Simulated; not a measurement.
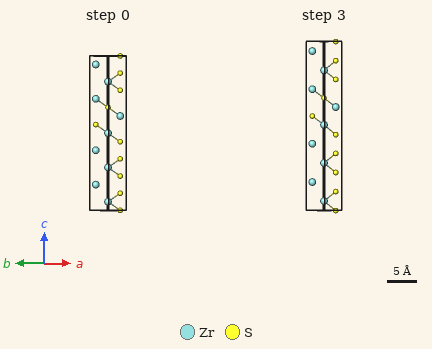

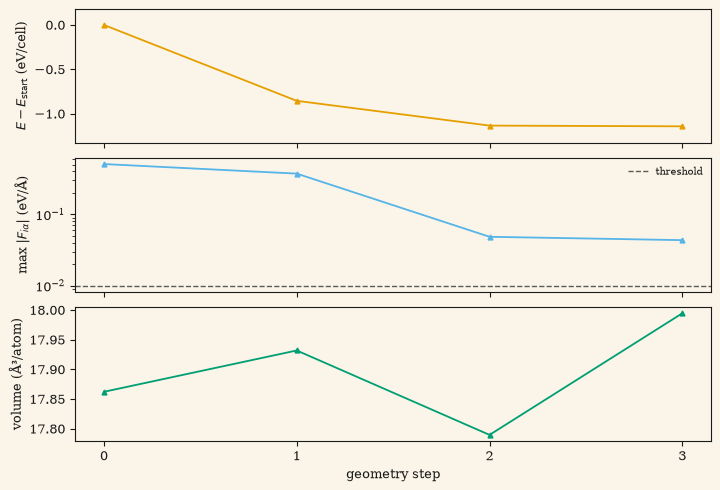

First and last geometry of a relaxation of a crystal of ZrS (a generated structure, set up in P-3m1), with the history of the run. Style: ball-and-stick. Shown: the cell of the calculation (origin shifted), from a free direction.

Case: stacking ABABABABC.

All numbers below come from an electronic-structure code, DFT PBE, scalar-relativistic, plane waves, PAW.

Input file:
```yaml
crystal:
  lattice:
    - [3.707864117, 0.0, 0.0]
    - [-1.8539320585, 3.2111045191, 0.0]
    - [0.0, 0.0, 27.0041996267]
  atoms:
    - { symbol: Zr, position: [0.0, 0.0, 0.0] }
    - { symbol: S, position: [0.6666666667, 0.3333333333, 0.0555555556] }
    - { symbol: Zr, position: [0.3333333333, 0.6666666667, 0.1111111111] }
    - { symbol: S, position: [0.6666666667, 0.3333333333, 0.1666666667] }
    - { symbol: Zr, position: [0.0, 0.0, 0.2222222222] }
    - { symbol: S, position: [0.6666666667, 0.3333333333, 0.2777777778] }
    - { symbol: Zr, position: [0.3333333333, 0.6666666667, 0.3333333333] }
    - { symbol: S, position: [0.6666666667, 0.3333333333, 0.3888888889] }
    - { symbol: Zr, position: [0.0, 0.0, 0.4444444444] }
    - { symbol: S, position: [0.6666666667, 0.3333333333, 0.5] }
    - { symbol: Zr, position: [0.3333333333, 0.6666666667, 0.5555555556] }
    - { symbol: S, position: [0.6666666667, 0.3333333333, 0.6111111111] }
    - { symbol: Zr, position: [0.0, 0.0, 0.6666666667] }
    - { symbol: S, position: [0.6666666667, 0.3333333333, 0.7222222222] }
    - { symbol: Zr, position: [0.3333333333, 0.6666666667, 0.7777777778] }
    - { symbol: S, position: [0.0, 0.0, 0.8333333333] }
    - { symbol: Zr, position: [0.6666666667, 0.3333333333, 0.8888888889] }
    - { symbol: S, position: [0.3333333333, 0.6666666667, 0.9444444444] }
basis:
  ecutwfc: 420
kpoints:
  mp_grid: { grid: [12, 12, 2] }
hamiltonian:
  xc: pbe
scf:
  occupations: { method: gaussian, width: 0.1 }
output:
  forces: true
  stress: true
  eigenvalues: true
  populations: true
relax:
  adjacent_minimum: "off"
  f_tol: 0.01
  max_steps: 45
  cell: { stress_tol: 0.05 }
```

Launched with:
```bash
dft run input.yaml --threads 1 --pin off --max-ram 2560MiB --backend cpu --events-out ev --progress --plain --runs-dir out
```

### What do the curves and the structures tell?

The run was cut off at its time limit before it had confirmed the relaxation, so the last structure need not be the relaxed one. The energy falls by 1.141 eV per cell of the calculation in 3 geometry steps. Largest force component: 0.51 eV/Å at the start, 0.044 eV/Å at the end. Pressure: 0.76 GPa at the start and −0.44 GPa at the end. The largest moves relative to the cell, 0.17 Å, are those of Zr1 and Zr15. Zr15 goes along +c. Largest moves by element: Zr 0.17 Å, S 0.11 Å. The volume changes by +0.7 %, with a = b 3.708 → 3.557 Å (−4.1 %), c 27.004 → 29.560 Å (+9.5 %). Some distances before and after: S12–Zr13 2.614 → 2.666 Å, Zr15–S16 2.614 → 2.564 Å, S4–Zr5 2.614 → 2.650 Å, S10–Zr11 2.614 → 2.639 Å. Among the angles between lasting bonds that change: S8–Zr9–S10 70.0° → 78.1°, S12–Zr13–S14 70.0° → 77.5°, S14–Zr15–S14 90.3° → 83.5°. The space group stays P-3m1 (No. 164). Cost: 11 min on 1 thread of Intel(R) Xeon(R) Processor @ 2.50GHz (Skylake/Cascade Lake), on a shared host, peak memory 1.1 GiB.
